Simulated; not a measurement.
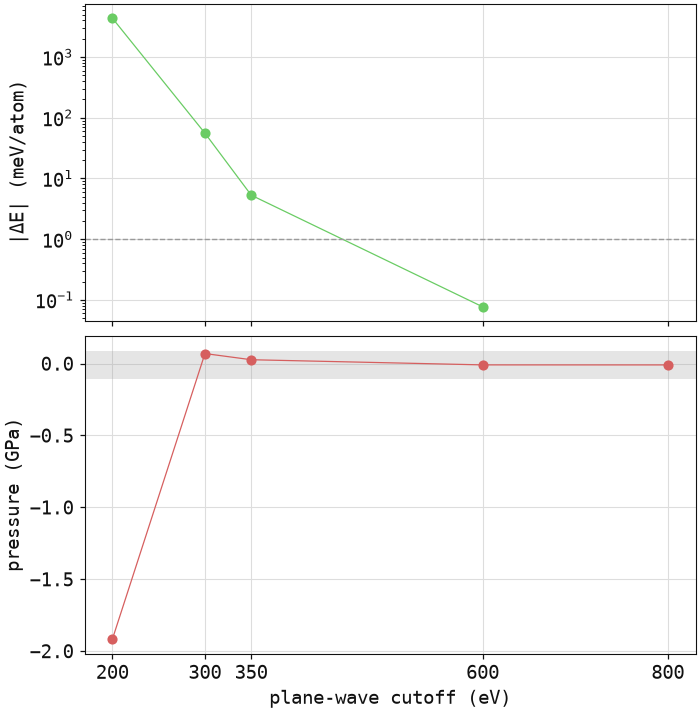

Scan of the plane-wave cutoff (density cutoff scaled with it).
The run: InP (F-43m, 2 atoms in the cell), by the program, DFT, PBE, PAW with the program's default frozen-core files, scalar-relativistic; 12×12×12 k-mesh, Fermi–Dirac smearing of 0.08 eV.
ΔE is the free energy less its value at the largest setting, 800 eV.
Dashed lines or grey bands mark the tolerance: 1 meV/atom and 0.1 GPa.
The pressure holds the program's Pulay correction for the finite basis; without it, low cutoffs would be much further off.

From which setting is the free energy converged to 1 meV/atom?

Answer. The free energy is within 1 meV/atom of the largest setting's value from 600 eV on. It is off by 4400 meV/atom at 200 eV, 56 meV/atom at 300 eV and 5.3 meV/atom at 350 eV (always above it). The smaller bases give higher energies, which fall towards the limit as the basis grows.

How does the pressure behave (tolerance 0.1 GPa)?

Answer. The pressure is within 0.1 GPa of the largest setting's value from 300 eV on. It is −1.92 GPa at 200 eV and −0.01 GPa at 800 eV.

Time and hardware: 5 timed runs behind this (inputs of 2 atoms) took 4.8 to 14 s of wall time each (median 5.8 s), on one thread (processor not recorded). Launch command: `dft run input.yaml --threads 1 --pin off --max-ram 2048MiB --backend cpu --events-out ev --progress --plain --runs-dir out`. The program was a development build.
